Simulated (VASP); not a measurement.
## MgSe: band-structure calculation (part 1 of 2)

System: MgSe (F-43m, 2 atoms in the cell).
Method: DFT, PBE, plane waves, PAW (VASP 6.6.1).

The structure was built on a prototype by a generator. The geometry comes from this level: r2SCAN (a point of a series of strains). It belongs to a series of runs on one base structure; here: hydrostatic strain -4.0%.

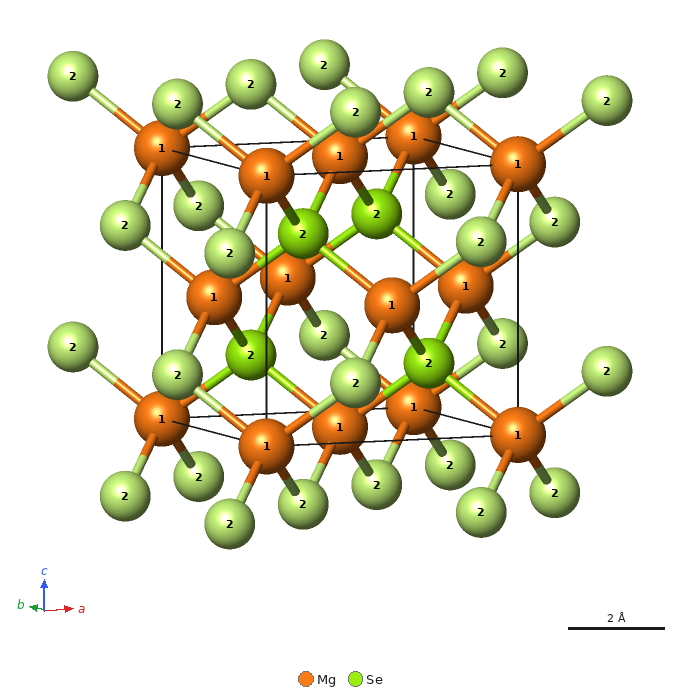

The structure as given in the input (ball-and-stick view of the cell 4 times as large as that of the calculation, set on its symmetry axes, seen slightly off an axis; neighbours outside the cell are drawn fainter; atoms are numbered from 1 in the order of the input). An atom can appear more than once, as a periodic image. Near neighbours in the periodic cell (some may lie outside the picture): Mg has 4 Se at 2.47 Å; Se has 4 Mg at 2.47 Å.

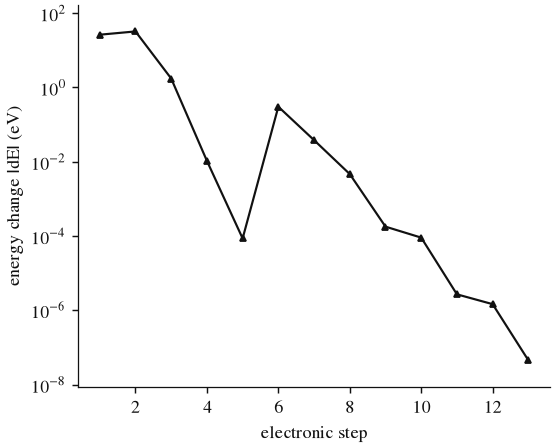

Convergence of the self-consistent field: energy change |dE| against the electronic step. It takes 13 electronic steps. The density is held fixed in the first few steps, and dE rises again when its update begins.

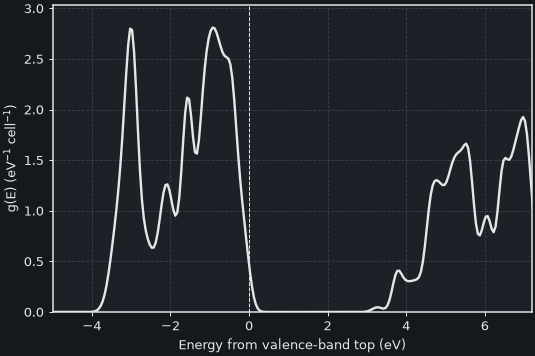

Density of states (the curve is built from the levels of the k mesh with Gaussians 0.3 eV wide, which also blur the band edges), with energies from the valence-band top. There is a gap of 3.20 eV on the k-point mesh. Small ripples come from the finite k-point mesh.

The input that produced these results follows, with the program's output.

INCAR
```
ENCUT = 520.000000
SIGMA = 0.020000
EDIFF = 1.00e-07
GGA = PE
PREC = Accurate
IBRION = -1
ISIF = 2
ISMEAR = -1
NBANDS = 11
NELM = 120
NSW = 0
LASPH = .TRUE.
LCHARG = .TRUE.
LELF = .TRUE.
LWAVE = .FALSE.
LREAL = .FALSE.
```

KPOINTS
```
KPOINTS created by Atomic Simulation Environment
0
Gamma
8 8 8
0 0 0
```

KPOINTS_OPT
```
special points
6
Reciprocal
0.0000000000 0.0000000000 0.0000000000 1
-0.5000000000 -0.5000000000 0.0000000000 1
-0.3750000000 -0.3750000000 0.2500000000 1
-0.3750000000 0.0000000000 0.3750000000 1
0.0000000000 0.0000000000 0.5000000000 1
-0.5000000000 -0.2500000000 0.2500000000 1
```

POSCAR
```
Mg Se
 1.0000000000000000
     0.0000000000000000    2.8545998267999999    2.8545998267999999
     2.8545998267999999    0.0000000000000000    2.8545998267999999
     2.8545998267999999    2.8545998267999999    0.0000000000000000
 Mg  Se
   1   1
Cartesian
  0.0000000000000000  0.0000000000000000  0.0000000000000000
  1.4272999134000000  1.4272999134000000  1.4272999134000000
```

Run as:
```bash
mpirun -np 1 vasp_std
```

OSZICAR
```
N       E                     dE             d eps       ncg     rms          rms(c)
DAV:   1     0.263432603028E+02    0.26343E+02   -0.33011E+03   638   0.570E+02
DAV:   2    -0.592568697256E+01   -0.32269E+02   -0.30930E+02   759   0.997E+01
DAV:   3    -0.766774540455E+01   -0.17421E+01   -0.17393E+01   797   0.250E+01
DAV:   4    -0.767834678867E+01   -0.10601E-01   -0.10601E-01   727   0.229E+00
DAV:   5    -0.767843324788E+01   -0.86459E-04   -0.86458E-04   779   0.203E-01    0.316E+00
DAV:   6    -0.737495244576E+01    0.30348E+00   -0.57830E-01   680   0.282E+00    0.199E+00
DAV:   7    -0.733670401751E+01    0.38248E-01   -0.25555E-01   731   0.201E+00    0.109E+00
DAV:   8    -0.734137143967E+01   -0.46674E-02   -0.12004E-02   710   0.590E-01    0.370E-01
DAV:   9    -0.734119201755E+01    0.17942E-03   -0.39171E-04   740   0.100E-01    0.177E-01
DAV:  10    -0.734128295367E+01   -0.90936E-04   -0.33811E-04   695   0.822E-02    0.280E-02
DAV:  11    -0.734128565968E+01   -0.27060E-05   -0.49368E-05   737   0.278E-02    0.189E-02
DAV:  12    -0.734128713081E+01   -0.14711E-05   -0.32602E-06   764   0.867E-03    0.177E-03
DAV:  13    -0.734128717617E+01   -0.45352E-07   -0.53700E-08   759   0.129E-03
   1 F= -.73412872E+01 E0= -.73412872E+01  d E =-.412615E-11
       N       E                     dE             ncg
DAV:   1     0.346298095044E+03   -0.15060E+04      132
DAV:   2     0.176866771143E+03   -0.16943E+03      158
DAV:   3     0.168935771149E+03   -0.79310E+01      167
DAV:   4     0.168894209822E+03   -0.41561E-01      161
DAV:   5     0.168893884016E+03   -0.32581E-03      170
DAV:   6     0.168893879282E+03   -0.47340E-05      166
DAV:   7     0.168893879199E+03   -0.82971E-07      162
```

Parts of OUTCAR
```
k-points           NKPTS =     29   k-points in BZ     NKDIM =     29   number of bands    NBANDS=     11

   NELECT =       8.0000    total number of electrons

   dimension x,y,z NGX =    30 NGY =   30 NGZ =   30
   dimension x,y,z NGXF=    60 NGYF=   60 NGZF=   60

  energy-cutoff  :      520.00
  volume of cell :       46.52
      direct lattice vectors                 reciprocal lattice vectors
     0.000000000  2.854599827  2.854599827    -0.175155899  0.175155899  0.175155899
     2.854599827  0.000000000  2.854599827     0.175155899 -0.175155899  0.175155899
     2.854599827  2.854599827  0.000000000     0.175155899  0.175155899 -0.175155899

 k-points in reciprocal lattice and weights: KPOINTS created by Atomic Simulation Env
   0.00000000  0.00000000  0.00000000       0.002
   0.12500000  0.00000000  0.00000000       0.016
   0.25000000  0.00000000  0.00000000       0.016
   0.37500000  0.00000000  0.00000000       0.016
   0.50000000  0.00000000  0.00000000       0.008
   0.12500000  0.12500000  0.00000000       0.012
   0.25000000  0.12500000  0.00000000       0.047
   0.37500000  0.12500000  0.00000000       0.047
   0.50000000  0.12500000  0.00000000       0.047
  -0.37500000  0.12500000  0.00000000       0.047
  -0.25000000  0.12500000  0.00000000       0.047
  -0.12500000  0.12500000  0.00000000       0.023
   0.25000000  0.25000000  0.00000000       0.012
   0.37500000  0.25000000  0.00000000       0.047
   0.50000000  0.25000000  0.00000000       0.047
  -0.37500000  0.25000000  0.00000000       0.047
  -0.25000000  0.25000000  0.00000000       0.023
   0.37500000  0.37500000  0.00000000       0.012
   0.50000000  0.37500000  0.00000000       0.047
  -0.37500000  0.37500000  0.00000000       0.023
   0.50000000  0.50000000  0.00000000       0.006
   0.37500000  0.25000000  0.12500000       0.047
   0.50000000  0.25000000  0.12500000       0.094
  -0.37500000  0.25000000  0.12500000       0.047
   0.50000000  0.37500000  0.12500000       0.047
  -0.37500000  0.37500000  0.12500000       0.094
  -0.25000000  0.37500000  0.12500000       0.047
  -0.37500000  0.50000000  0.12500000       0.023
  -0.25000000  0.50000000  0.25000000       0.012

 E-fermi :   1.8629

 k-point     1 :       0.0000    0.0000    0.0000
  band No.  band energies     occupation
      1     -10.5936      2.00000
      2       1.4373      2.00000
      3       1.4373      2.00000
      4       1.4373      2.00000
      5       4.6369      0.00000
      6       8.8619      0.00000
      7       8.8619      0.00000
      8       8.8619      0.00000
      9      12.0246      0.00000
     10      12.0246      0.00000
     11      13.9435      0.00000

 k-point     2 :       0.1250    0.0000    0.0000
  band No.  band energies     occupation
      1     -10.4999      2.00000
      2       0.5895      2.00000
      3       1.3684      2.00000
      4       1.3684      2.00000
      5       5.4041      0.00000
      6       8.7395      0.00000
      7       9.0589      0.00000
      8       9.0589      0.00000
      9      11.4361      0.00000
     10      11.4361      0.00000
     11      13.6179      0.00000

 k-point     3 :       0.2500    0.0000    0.0000
  band No.  band energies     occupation
      1     -10.2561      2.00000
      2      -0.7767      2.00000
      3       1.2152      2.00000
      4       1.2152      2.00000
      5       6.1403      0.00000
      6       9.0967      0.00000
      7       9.0967      0.00000
      8       9.1338      0.00000
      9      11.4720      0.00000
     10      11.4720      0.00000
     11      12.7854      0.00000

 k-point     4 :       0.3750    0.0000    0.0000
  band No.  band energies     occupation
      1      -9.9810      2.00000
      2      -1.8286      2.00000
      3       1.0771      2.00000
      4       1.0771      2.00000
      5       6.1365      0.00000
      6       8.7123      0.00000
      7       8.7123      0.00000
      8       9.9159      0.00000
      9      12.8893      0.00000
     10      12.8893      0.00000
     11      13.0045      0.00000

 k-point     5 :       0.5000    0.0000    0.0000
  band No.  band energies     occupation
      1      -9.8553      2.00000
      2      -2.2250      2.00000
      3       1.0236      2.00000
      4       1.0236      2.00000
      5       6.0651      0.00000
      6       8.5318      0.00000
      7       8.5318      0.00000
      8      10.0786      0.00000
      9      13.9333      0.00000
     10      14.7660      0.00000
     11      14.7660      0.00000

 k-point     6 :       0.1250    0.1250    0.0000
  band No.  band energies     occupation
      1     -10.4687      2.00000
      2       0.5971      2.00000
      3       1.2026      2.00000
      4       1.2026      2.00000
      5       5.6877      0.00000
      6       8.2682      0.00000
      7       9.3744      0.00000
      8       9.3744      0.00000
      9      10.3534      0.00000
     10      12.2966      0.00000
     11      14.8577      0.00000

 k-point     7 :       0.2500    0.1250    0.0000
  band No.  band energies     occupation
      1     -10.2745      2.00000
      2      -0.4261      2.00000
      3       0.9935      2.00000
      4       1.0387      2.00000
      5       6.4636      0.00000
      6       8.1097      0.00000
      7       9.0626      0.00000
      8       9.7239      0.00000
      9      10.6241      0.00000
     10      12.4167      0.00000
     11      14.0837      0.00000

 k-point     8 :       0.3750    0.1250    0.0000
  band No.  band energies     occupation
      1     -10.0059      2.00000
      2      -1.4795      2.00000
      3       0.7817      2.00000
      4       0.8630      2.00000
      5       6.6244      0.00000
      6       8.1772      0.00000
      7       9.2626      0.00000
      8       9.4326      0.00000
      9      11.9695      0.00000
     10      13.5524      0.00000
     11      13.7843      0.00000

 k-point     9 :       0.5000    0.1250    0.0000
  band No.  band energies     occupation
      1      -9.8232      2.00000
      2      -2.0534      2.00000
      3       0.5401      2.00000
      4       0.8704      2.00000
      5       6.6194      0.00000
      6       7.8674      0.00000
      7       9.0401      0.00000
      8      10.4499      0.00000
      9      12.7923      0.00000
     10      14.7046      0.00000
     11      14.7513      0.00000

 k-point    10 :      -0.3750    0.1250    0.0000
  band No.  band energies     occupation
      1      -9.8652      2.00000
      2      -1.9257      2.00000
      3       0.4441      2.00000
      4       1.0098      2.00000
      5       6.7458      0.00000
      6       7.9667      0.00000
      7       8.9417      0.00000
      8      10.3355      0.00000
      9      12.4958      0.00000
     10      13.5432      0.00000
     11      14.8592      0.00000
```

Cost: the PBE single point behind this (2 atoms in its input) took 14 s on one MPI rank of Intel Xeon Platinum 8488C. The host was shared with other jobs.
